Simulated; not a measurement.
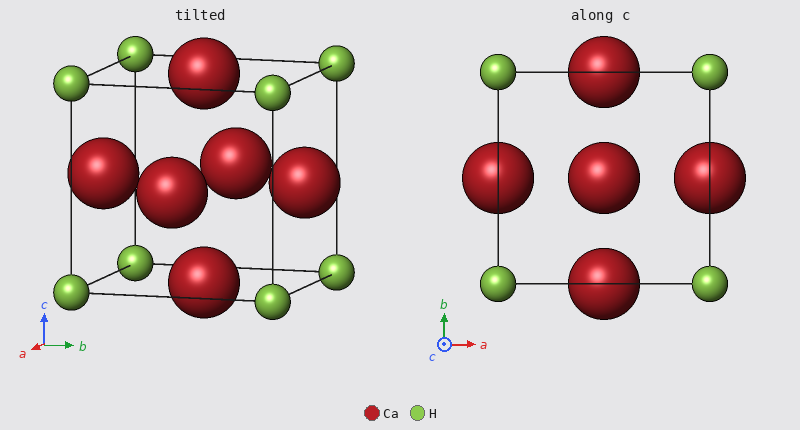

View slightly off an axis and along the c axis, drawn as a spheres-only model. The edges of the conventional unit cell are marked. Cell: a = 5.16 Å, b = 5.16 Å, c = 5.16 Å, α = 90.00°, β = 90.00°, γ = 90.00°.

Provenance: a structure type filled with these elements by a generator (whether the compound takes this form wasn't checked). Earlier steps of the study may have refined or changed the cell and positions. It was run through an electronic-structure code as a DFT input.

Question: In words:

Answer: Chemical formula Ca$_{3}$H. It is primitive cubic, space group Pm-3m (No. 221). The prototype is Cu₃Au (L1₂) type. One cell contains 3 Ca, 1 H, 4 atoms in all.

Setup: DFT PBE, scalar-relativistic, plane waves, PAW; plane-wave cutoff 420 eV, Brillouin-zone sampling on a 10×10×10 mesh, Gaussian smearing of 0.1 eV, no spin polarisation.

Question: Classify it as metallic or gapped, with the value.

Answer: No gap: in this calculation bands cross the Fermi level.

Question: How charged are the atoms, by the Bader scheme?

Answer: Ca +0.25 e; H -0.75 e.

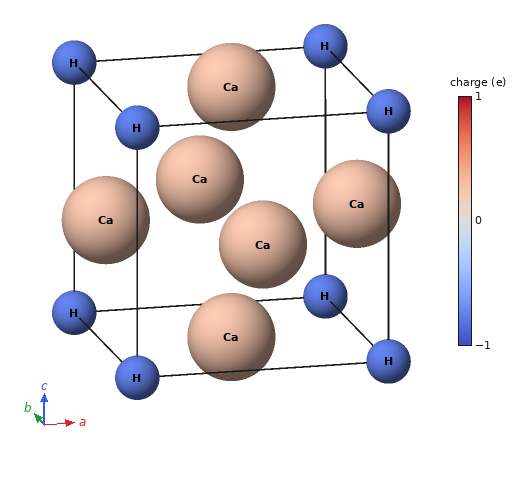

The atoms coloured by those charges. The run's cell of 4 atoms is drawn.

Question: Are forces and stress small enough to call this relaxed?

Answer: Yes. All forces vanish to within 0.01 eV/Å. The pressure is 0.0 GPa, close to zero.

Cost: the PBE single point behind this (4 atoms in its input) needed 29 s on one thread of Arm Neoverse V2, with a peak memory of 0.45 GiB. The command was `dft run input.yaml --threads 1 --pin off --max-ram 2048MiB --backend cpu --events-out ev --progress --plain --runs-dir out`. The host was shared, and the program was a development build.
